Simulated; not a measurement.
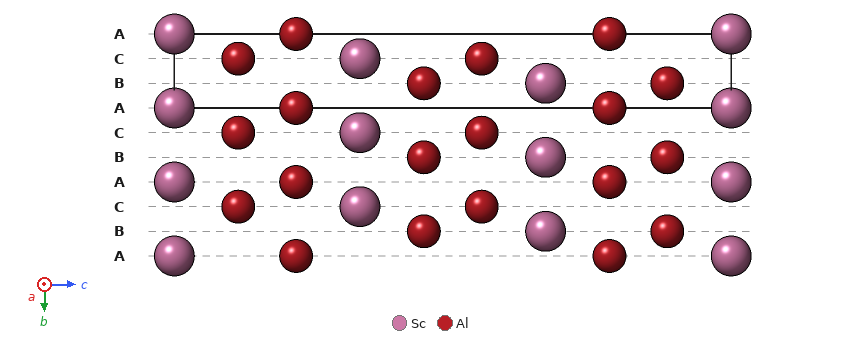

The picture looks along a close-packed row of the hexagonal mesh; c points to the right. The dashed lines mark the three columns A (0, 0), B (1/3, 2/3) and C (2/3, 1/3). The sequence starts with the first layer at or above the cell's origin.

The compound is ScAl₂, taken as the geometry relaxed with DFT PBE, scalar-relativistic, plane waves, PAW; the starting structure was generated, so it need not be a known form of this composition.

> Give the sequence of layers in one repeat, with element and column.

Sc(A) – Al(C) – Al(A) – Sc(C) – Al(B) – Al(C) – Sc(B) – Al(A) – Al(B) (nine layers in 20.43 Å).

Heights of the layers:

```
layer  atoms (column)  height (Å)  to next (Å)
    1           Sc(A)        0.00         2.34
    2           Al(C)        2.34         2.12
    3           Al(A)        4.47         2.34
    4           Sc(C)        6.81         2.34
    5           Al(B)        9.16         2.12
    6           Al(C)       11.28         2.34
    7           Sc(B)       13.62         2.34
    8           Al(A)       15.97         2.12
    9           Al(B)       18.09         2.34
```

Timing: the PBE cell relaxation behind this (3 atoms in its input) needed 2.3 min of wall time on one thread of Arm Neoverse V1, with a peak memory of 0.78 GiB. The command was `dft run input.yaml --threads 1 --pin off --max-ram 2048MiB --backend cpu --events-out ev --progress --plain --runs-dir out`. The host was shared, and the program was a development build.
